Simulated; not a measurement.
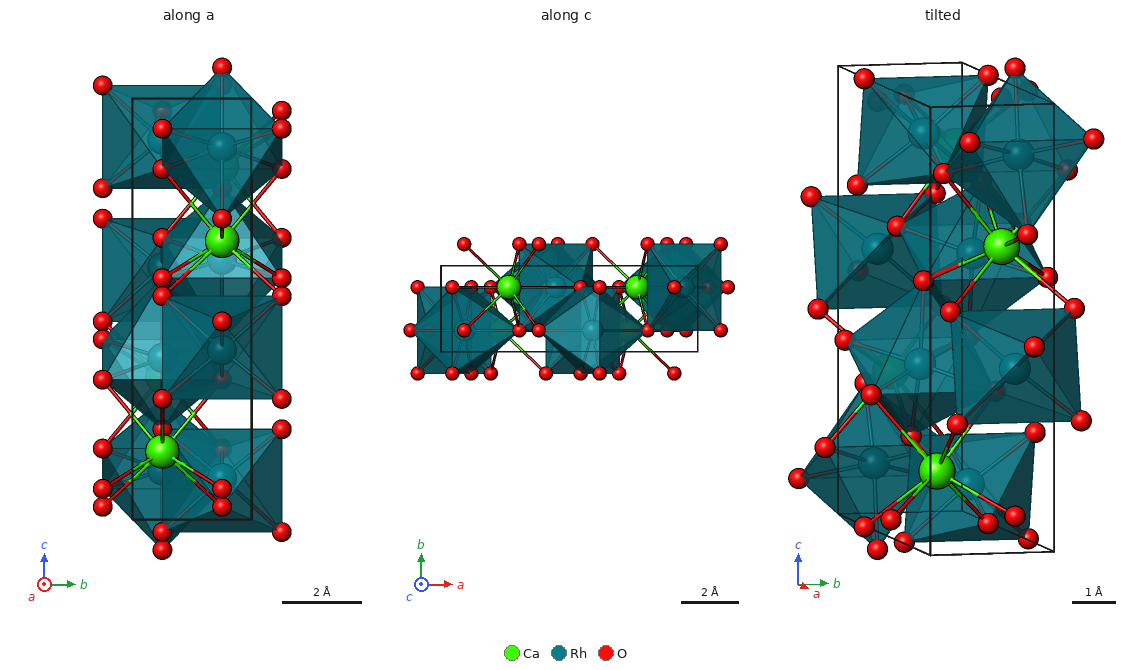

The crystal in a polyhedral representation, seen along the a axis, along the c axis and slightly off an axis. The wireframe shows the conventional unit cell. Some neighbours outside the box are added.

The structure is one of CaRh2O4. Space group Pnma (No. 62), lattice primitive orthorhombic. One cell contains 4 Ca, 8 Rh, 16 O, 28 atoms in all. The polyhedra are RhO6 octahedra; they share corners and edges. The neighbours of Ca are eight O at about 2.3 to 2.6 Å. Rh sits among six O in a distorted octahedral arrangement at about 2.0 to 2.1 Å. Around each O lie three Rh and two Ca (about 2.0 to 2.1 Å to Rh, 2.3 to 2.6 Å to Ca). Some metal-metal contacts may not be counted. The bonds build a three-dimensional framework.

It goes back to a structure as deposited in the Crystallography Open Database. Earlier steps of the study may have refined or changed the cell and positions. It was the input of a calculation with the program.

At this level of theory the cell isn't at rest (compressed, at 7 GPa), so its distances can differ from those at equilibrium, the more so the softer the solid.

The run behind this (28 atoms in its input) took 2.7 min (wall time) on one thread of Arm Neoverse V1, with a peak memory of 1.5 GiB. Command: `dft run input.yaml --threads 1 --pin off --max-ram 3072MiB --backend cpu --events-out ev --progress --plain --runs-dir out`. The host was shared, so the time is rough. The program was a development build.
